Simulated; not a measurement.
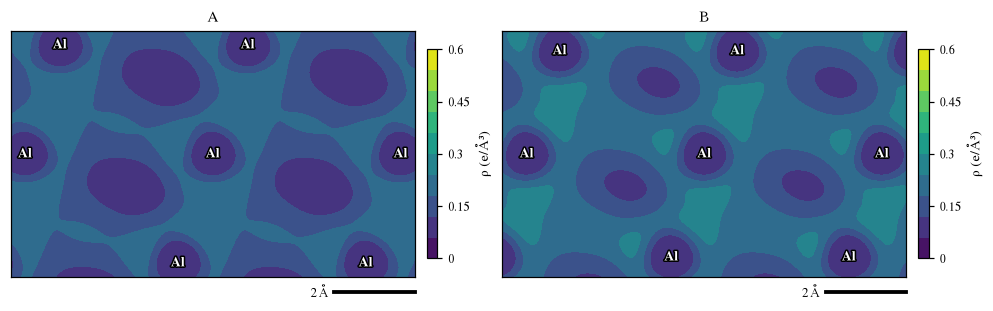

Al. The valence electron density of two cells that differ in size, on the (001) plane of each (indices in the axes of the calculation cell), at one length scale and on one colour scale: A has 18.4 Å³ an atom and B 15.6.

Level of theory: DFT, PBE, plane waves (420 eV) with PAW, scalar-relativistic.

The density is the valence pseudo-density of a PAW calculation; it isn't the true density close to the nuclei.

The larger cell:

```
Al
1.0
    -3.34432    2.93065    1.38944
     2.93065   -3.34432    1.38944
     2.42965    2.42965   -2.14708
Al
2
Direct
  0.98955 0.01045 0.00000
  0.76045 0.23955 0.50000
```

The smaller cell: a = 4.406 Å, b = 4.406 Å, c = 3.832 Å, α = 102.20°, β = 102.20°, γ = 144.51°.

### What changes from the larger cell to the smaller?

From the larger cell to the smaller, one Al–Al contact goes from 2.84 to 2.69 Å, and the density at its midpoint from 0.21 to 0.25 e/Å³; the pressure goes from −2.6 to 12 GPa.

Timing: of two timed runs behind this (PBE equation of state; inputs of 2 atoms), the shorter took 27 s of wall time and the longer 39 s, on one thread of Intel Xeon Platinum 8259CL (Skylake/Cascade Lake). The hosts were shared, and the program was a development build.
